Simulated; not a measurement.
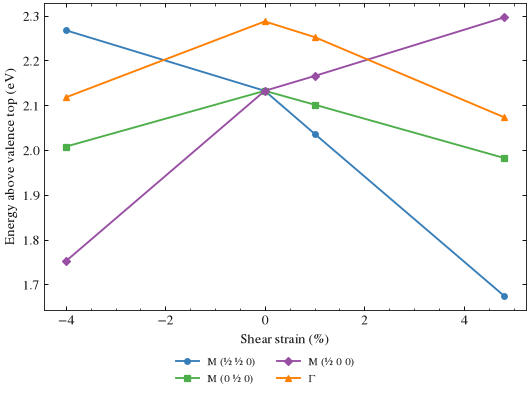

Lowest conduction level at each named k point, counted from the valence-band top at Γ.

System: wurtzite AlAs, space group P6_3mc (No. 186), 4 atoms in the cell, relaxed with r2SCAN; unstrained, a = 4.007 Å, c = 6.584 Å (hexagonal axes). The cell is sheared in the xy plane (engineering strain), and the atoms are relaxed again with r2SCAN. Points keep the names of the unstrained cell; those that the strain makes unlike carry their reduced coordinates. Level of theory: r2SCAN, built-in PAW set, no spin polarisation, no spin-orbit coupling, 12×12×4 k mesh, 500 eV cutoff.

> How does the strain split the M points of the conduction band?

Unstrained, the M points are equivalent. At +4.81 % the lowest conduction level is 1.67 eV at M (½ ½ 0), 1.98 eV at M (0 ½ 0) and 2.30 eV at M (½ 0 0) above the valence top, a splitting of 0.62 eV, or 129 meV for each 1 % of strain on average.

The values:
| strain | M (½ ½ 0) (eV) | M (0 ½ 0) (eV) | M (½ 0 0) (eV) | Γ (eV) |
| --- | --- | --- | --- | --- |
| −4 % | 2.27 | 2.01 | 1.75 | 2.12 |
| 0 % | 2.13 | 2.13 | 2.13 | 2.29 |
| +1 % | 2.04 | 2.10 | 2.17 | 2.25 |
| +4.81 % | 1.67 | 1.98 | 2.30 | 2.07 |

The strain splits the twofold valence top at Γ, and levels count from its highest part. Spin-orbit coupling is left out, which matters for As. The PAW data sets were made with another functional. LDA, GGA and most meta-GGA functionals understate gaps. The usual form of AlAs is zincblende.

Cost: 4 timed runs behind this (r2SCAN single point; inputs of 4 atoms) took 16 to 62 s of wall time each, on 2 to 4 threads (processor not recorded). The program was a development build.
